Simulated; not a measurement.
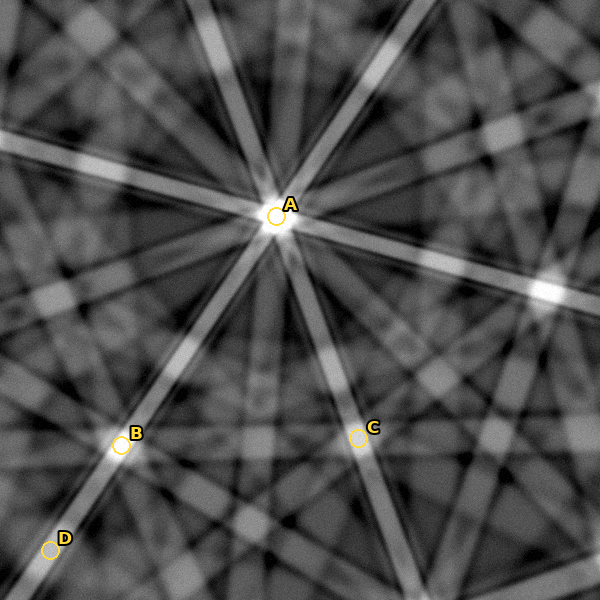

Simulated Kikuchi (electron backscatter) pattern at 15 kV: kinematic bands of width 2θ(Bragg) in gnomonic projection, seen from the camera side; the frame spans ±31° from its centre. Crystal: Eu, space group Fm-3m (No. 225), a = 5.81 Å. Structure: the input geometry of an electronic-structure calculation (not necessarily at equilibrium); the starting structure was generated, so it need not be a known form of this composition.

Pole A is [110] and pole B is [211].

Question: Index the poles C and D.

Answer: C is [310], 26.6° from A and 25.4° from B. D is [312], 40.9° from A and 10.9° from B.

Question: Which band joins A and B, and how wide is it?

Answer: It comes from the planes common to both zones. The strongest order is 1 -1 -1 with d = 3.353 Å, so the band is 2θ = 1.7° wide (λ = 0.0994 Å). Other orders of the same planes (2 -2 -2) lie on the same centre line with other widths.

The PBE+U single point behind this took 1.2 s of wall time on 4 threads (processor not recorded). The program was a development build.
